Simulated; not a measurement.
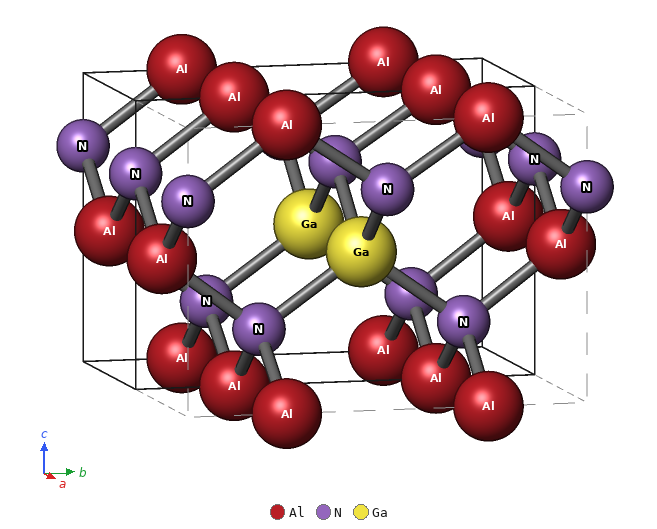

The crystal in a ball-and-stick representation, seen slightly off an axis. The solid box is one conventional unit cell, and 2×1×1 cells are shown.

Al$_{3}$GaN$_{4}$, space group Pmm2 (No. 25), a = 3.11 Å, b = 6.23 Å, c = 4.40 Å, α = 90.00°, β = 90.00°, γ = 90.00°.

Run with an electronic-structure code, difference of finished runs, DFT, HSE06, plane waves, PAW and these settings: a basis cut at 420 eV.

Question: What is the electronic character?

Answer: An insulator at this level, with a gap of 4.40 eV.

Origin of the cell: a structure type filled with these elements by a generator (whether the compound takes this form wasn't checked). Earlier steps of the study, as a rule a relaxation of our own, may have changed the cell and positions, so they can lie some per cent off the listed ones. A calculation with the program used it as input.
